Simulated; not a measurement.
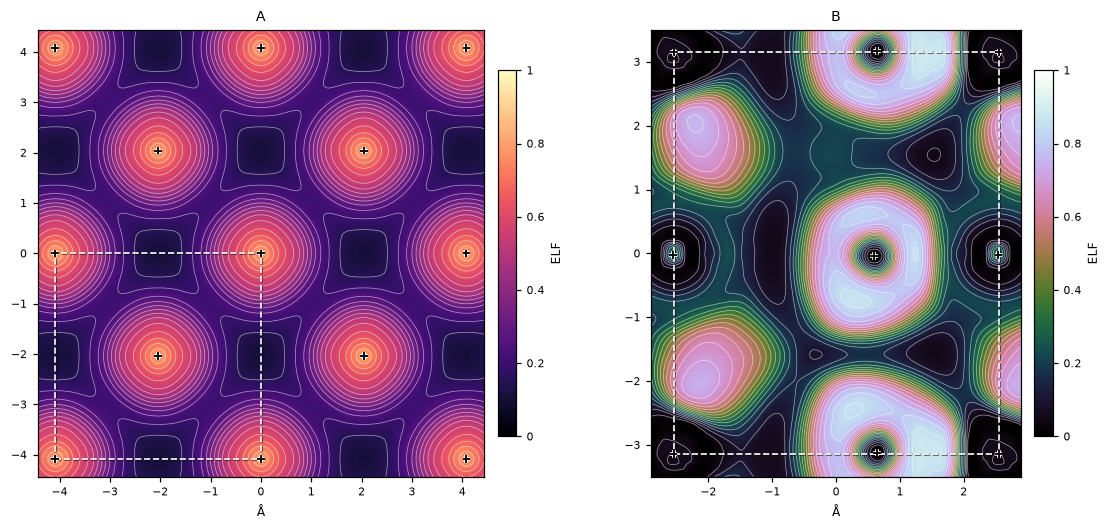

The ELF of 2 systems, each on a plane through atoms (crosses mark nuclei in the plane).

Level of theory: DFT PBEsol, scalar-relativistic, plane waves, PAW.

System 1: Au, the (001) plane of the conventional cell. Space group Fm-3m; a generated structure, not necessarily the stable one; computed without spin polarisation.

```
Au
1.0
     4.08372    0.00000    0.00000
     0.00000    4.08372    0.00000
     0.00000    0.00000    4.08372
Au
4
Cartesian
  0.0000 0.0000 0.0000
  2.0419 2.0419 0.0000
  2.0419 0.0000 2.0419
  0.0000 2.0419 2.0419
```

System 2: AlGaN₂, the (11̄0) plane of the conventional cell. Space group Pmn2₁; a generated structure, not necessarily the stable one.

```cif
data_structure
_symmetry_space_group_name_H-M 'P 1'
_symmetry_Int_Tables_number 1
_cell_length_a 3.1470
_cell_length_b 5.4483
_cell_length_c 5.0930
_cell_angle_alpha 90.000
_cell_angle_beta 90.000
_cell_angle_gamma 90.000
_cell_volume 87.32
loop_
_atom_site_label
_atom_site_type_symbol
_atom_site_fract_x
_atom_site_fract_y
_atom_site_fract_z
_atom_site_occupancy
Al1 Al 0.50000 0.58114 0.00225 1
Ga1 Ga 0.00000 0.08564 0.00137 1
Al2 Al 0.00000 0.41886 0.50225 1
Ga2 Ga 0.50000 0.91436 0.50137 1
N1 N 0.50000 0.57547 0.62773 1
N2 N 0.00000 0.09025 0.61864 1
N3 N 0.00000 0.42453 0.12773 1
N4 N 0.50000 0.90975 0.11864 1
```

### Match each panel to its system.

Panel A is system 1, Au: the plane holds Au. Au–Au (2.89 Å): the ELF is about 0.20 at the midpoint; no localised pair shows between them. Panel B is system 2, AlGaN₂: the plane holds Al, Ga and N. Al–N (1.91 Å): the ELF peaks at about 0.90 in the valence shell of N, 0.7 Å from its nucleus, and is about 0.90 at the midpoint.

Cost: of two timed runs behind this, the shorter took 3 s of wall time and the longer 26 s, on 1 to 2 threads of Arm Neoverse V2. Of these: PBEsol cell relaxation, 26 s on 2 threads. Launch command of the longer: `dft run input.yaml --threads 2 --pin off --max-ram 5120MiB --backend cpu --events-out ev --progress --plain --runs-dir out`. The hosts were shared, and the program was a development build.
